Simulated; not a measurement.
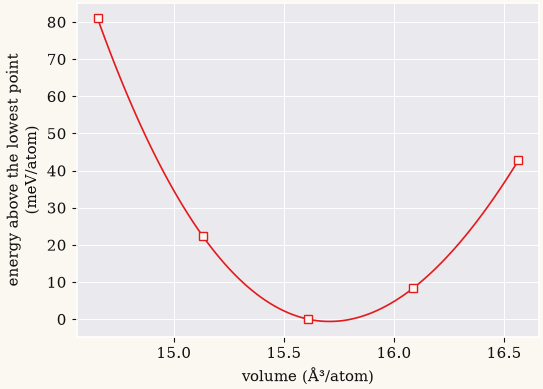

The figure shows the energy above the lowest point against volume for W, space group Im-3m (No. 229) (one of a set of cubic test structures, which need not be the stable phase).

Computed with a development build: equation of state of a cubic crystal from periodic Kohn-Sham density functional theory without spin, third-order Birch-Murnaghan fit to the free energies; pressure corrected for the finite basis. Level: HSE06.

structure type bcc; atoms in cell 1; space group number 229; lattice centring body-centred primitive; k mesh 6×6×6; occupation method Fermi–Dirac; occupation width 0.1 eV; wave cutoff 760 eV; datasets hand-made PAW; density tolerance 1e-10 eV; bands 18; density cutoff ratio 4; search for lower states default; exchange singularity regularized.

From this curve and the settings, what does the calculation give for the pressure at the same points?

The pressure falls from 26.4 GPa at volume 14.65 Å³/atom to −15.4 GPa at 16.56 Å³/atom, and changes sign near 15.71 Å³/atom.

```tsv
volume (Å³/atom)	pressure (GPa)
14.65	26.4
15.13	13.2
15.61	2.1
16.09	-7.4
16.56	-15.4
```

Limits of the calculation: coarse k-mesh, values are not converged in k.
